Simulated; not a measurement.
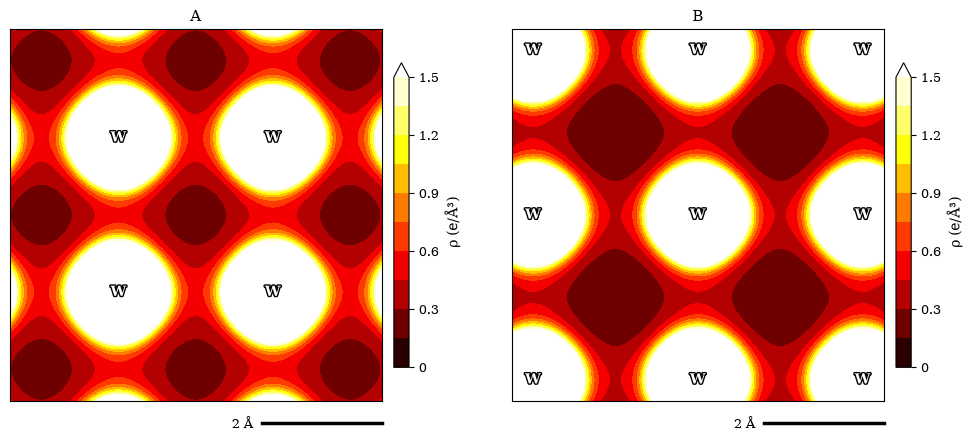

W. The valence pseudo-density of two cells that differ in size, on the (100) plane of each (indices in the axes of the calculation cell), at one length scale and on one colour scale: B has 20.8 Å³ an atom and A 17.1.

Level of theory: DFT, RPBE, plane waves (420 eV) with PAW, scalar-relativistic.

The larger cell:

```yaml
crystal:
  lattice:
    - [2.75211, 0.00000, 0.00000]
    - [0.00000, 2.75211, 0.00000]
    - [0.00000, 0.00000, 2.75211]
  atoms:
    - { symbol: W, position: [0.00000, 0.00000, 0.00000] }
```

The smaller cell: a = 2.577 Å, b = 2.577 Å, c = 2.577 Å, α = 90.00°, β = 90.00°, γ = 90.00°.

> What does the compression do to the bonding and the properties?

From the larger cell to the smaller, the shortest W–W contact goes from 2.75 to 2.58 Å, and the density at its midpoint from 0.43 to 0.56 e/Å³; the pressure goes from −19 to 20 GPa.

Run times: of two timed runs behind this (RPBE equation of state), the shorter took 0.65 s of wall time and the longer 0.68 s, on 2 threads (processor not recorded). The program was a development build.
